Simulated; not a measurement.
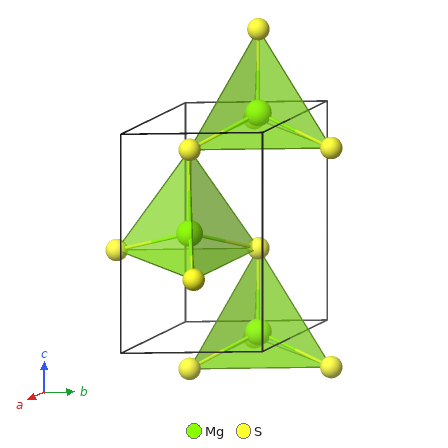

System: MgS, space group P6_3mc (No. 186) (cell built by us, not taken from a database). The picture shows the cell.

Input file:
```
crystal:
  lattice:
    - [4.0262368841, 0.0, 0.0]
    - [-2.013118442, 3.4868234233, 0.0]
    - [0.0, 0.0, 6.4231732574]
  atoms:
    - { symbol: Mg, position: [0.3333333333, 0.6666666667, -0.0034210375] }
    - { symbol: Mg, position: [0.6666666667, 0.3333333333, 0.4965789625] }
    - { symbol: S, position: [0.3333333333, 0.6666666667, 0.3784210375] }
    - { symbol: S, position: [0.6666666667, 0.3333333333, 0.8784210375] }
kpoints:
  mp_grid: { grid: [6, 6, 4] }
hamiltonian:
  xc: pbesol
scf:
  occupations: { method: fixed }
phonons:
  method: dfpt
  dielectric: true
  qpoints: [[0, 0, 0]]
  rigid_motions: translations
```

Command:
```bash
dft run input.yaml --threads 2 --pin off --max-ram 2211MiB --backend cpu --events-out ev --progress --plain --runs-dir out
```

How it was computed, with an electronic-structure code: Born effective charges by linear response at the zone centre, in units of the proton charge, Cartesian axes of the given cell; DFT, PBEsol, plane waves, PAW. Level: PBEsol, no spin polarisation.

- periodic directions: 3
- potentials: PAW
- wave cutoff: 420 eV
- k mesh: 6×6×4

Predict the mean Born effective charge of each atom. The cases: Mg 1; Mg 2; S 1; S 2.

All are equal in size, 1.90 e, and the charges add up to 0.00 e. The diagonal components of each atom differ by at most 0.08 e.

```tsv
atom	mean Born effective charge (e)	Born charge xx (e)	Born charge zz (e)
Mg 1	1.90	1.875	1.954
Mg 2	1.90	1.875	1.954
S 1	-1.90	-1.875	-1.954
S 2	-1.90	-1.875	-1.954
```

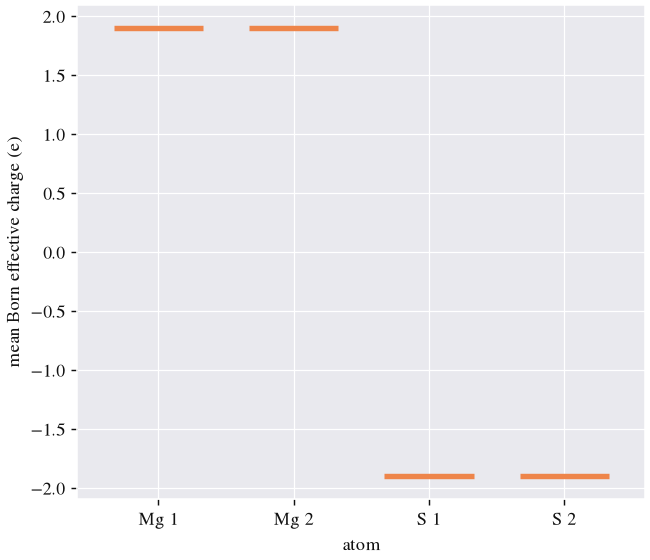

Limits of the calculation: response not fully shown to be converged on the k mesh.

Cost: the PBEsol phonon run behind this took 52 s on 2 threads of Arm Neoverse V1, with a peak memory of 0.62 GiB. The host was shared, and the program was a development build.
